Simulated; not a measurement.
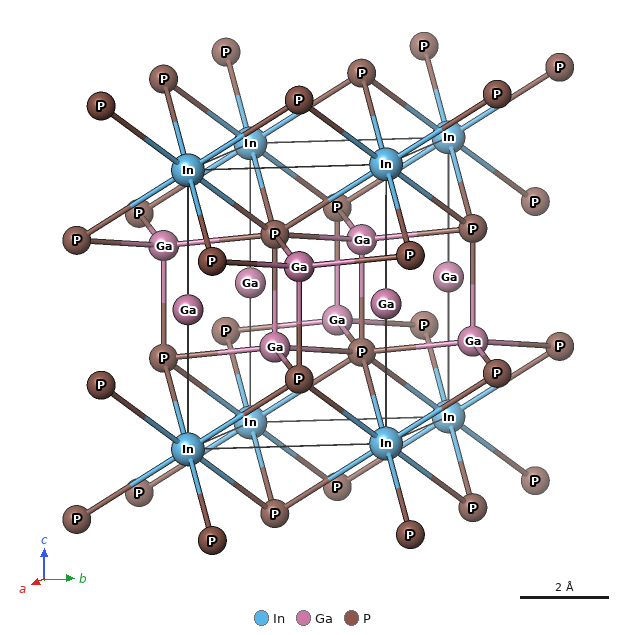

Structure drawing (ball-and-stick), viewed slightly off an axis. The frame is the simulation cell; atoms at its boundary are shown with their periodic copies. Bonded atoms from the next cells complete the picture.

```yaml
crystal:
  lattice:
    - [4.64379, 0.00000, 0.00000]
    - [-2.32189, 4.02164, 0.00000]
    - [0.00000, 0.00000, 6.46466]
  atoms:
    - { symbol: In, position: [0.00000, 0.00000, 0.00000] }
    - { symbol: Ga, position: [0.00000, 0.00000, 0.50000] }
    - { symbol: Ga, position: [0.66667, 0.33333, 0.32717] }
    - { symbol: Ga, position: [0.33333, 0.66667, 0.67283] }
    - { symbol: P, position: [0.33333, 0.66667, 0.26923] }
    - { symbol: P, position: [0.66667, 0.33333, 0.73077] }
```

Setup: unnamed code, DFT PBE, scalar-relativistic, plane waves, PAW; plane-wave cutoff 420 eV, Brillouin-zone sampling on a 12×12×6 mesh, Gaussian smearing of 0.1 eV, no spin polarisation.

How much charge moves between the elements (Bader analysis)?

Answer. In +0.51 e; Ga +0.24 to +0.42 e; P -0.79 e.

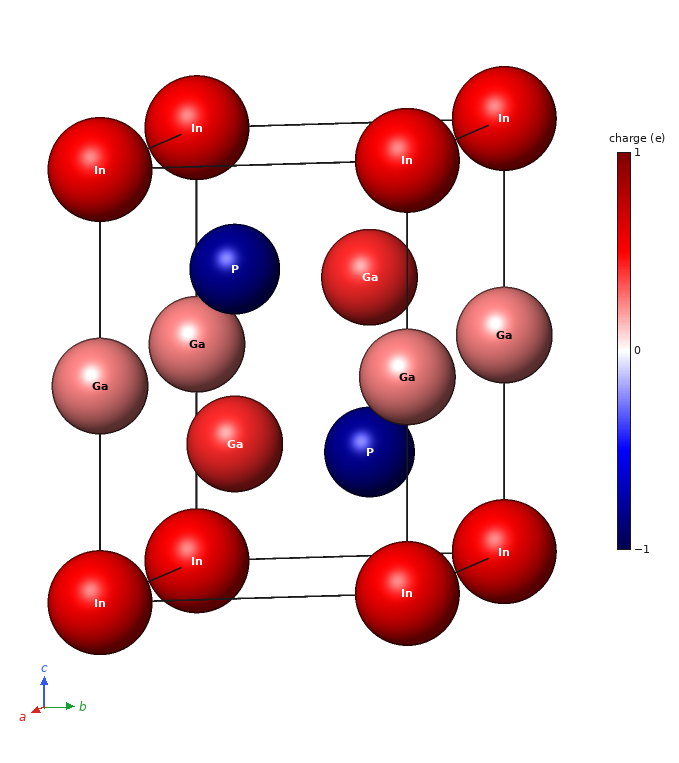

The atoms coloured by those charges.

Its origin is a structure type filled with these elements by a generator (whether the compound takes this form wasn't checked). Earlier steps of the study may have refined or changed the cell and positions. The program was used for an electronic-structure calculation on it.

Cost: the PBE single point behind this (6 atoms in its input) took 2.6 min of wall time on one thread of Arm Neoverse V2, with a peak memory of 0.86 GiB. Launch command: `dft run input.yaml --threads 1 --pin off --max-ram 2560MiB --backend cpu --events-out ev --progress --plain --runs-dir out`. The host was shared, and the program was a development build.
